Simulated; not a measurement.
Re (Fm-3m, No. 225): coordinates from a relaxation with the program, DFT PBEsol, scalar-relativistic, plane waves, PAW; the starting structure was generated, so it need not be a known form of this composition.

```
Re
1.0
     3.88029    0.00000    0.00000
     0.00000    3.88029    0.00000
     0.00000    0.00000    3.88029
Re
4
Direct
  0.50000 0.00000 0.00000
  0.50000 0.50000 0.50000
  0.00000 0.00000 0.50000
  0.00000 0.50000 0.00000
```

### What will an integrated-DPC-like image along [111] show? Simulated as the projected potential of neutral atoms (B = 0.3 Å²) blurred by a 0.81 Å probe, the thin-sample limit of integrated differential phase contrast.

The columns repeat on a hexagonal net with a repeat of 1.58 Å (plane group p6mm). All columns are alike (Re). The shortest distance between visible columns is 1.58 Å in projection. Along the beam the structure repeats every 6.72 Å (by the cell; the image doesn't show it).

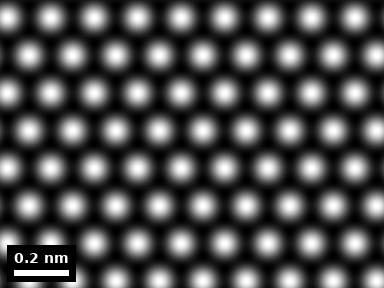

The simulated image.

The PBEsol cell relaxation behind this took 12 s of wall time on one thread (processor not recorded). The program was a development build.
